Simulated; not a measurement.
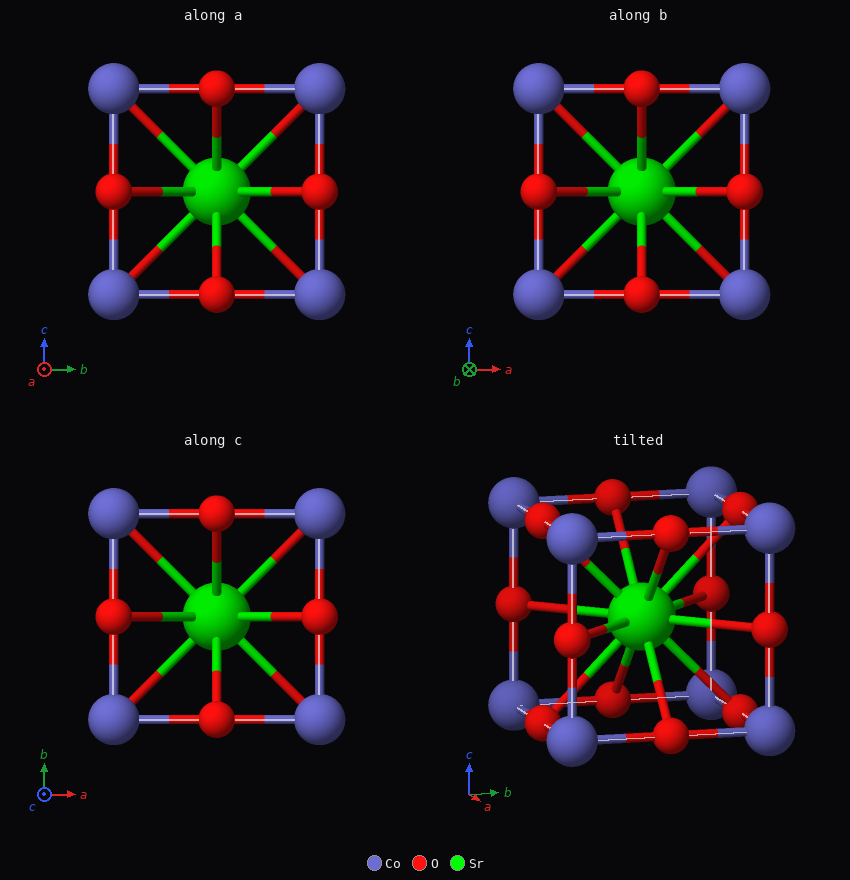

Shown here is a ball-and-stick view of the crystal, taken along the a axis, along the b axis, along the c axis and slightly off an axis. Thin lines show the conventional unit cell, with boundary atoms drawn in all their periodic places.

Lattice parameters: a = 3.735 Å, b = 3.735 Å, c = 3.735 Å, α = 90.00°, β = 90.00°, γ = 90.00°. Put a along x and b in the xy plane.

Give the atomic positions as a POSCAR file.

```
Co O Sr
1.0
     3.735    0.000    0.000
     0.000    3.735    0.000
     0.000    0.000    3.735
Co O Sr
1 3 1
Direct
  0.0000 0.0000 0.0000
  0.5000 0.0000 0.0000
  0.0000 0.5000 0.0000
  0.0000 0.0000 0.5000
  0.5000 0.5000 0.5000
```

Note that this is a generated cell, made by putting these elements into a known structure type (the compound may or may not exist in this form), and that it hasn't been relaxed. A calculation with the program used it as input.

At this level of theory the cell isn't at rest (compressed, at 16 GPa), so its distances can differ from those at equilibrium, the more so the softer the solid.

Run time: the run behind this (5 atoms in its input) took 30 s (wall time) on one thread (processor not recorded). The program was a development build.
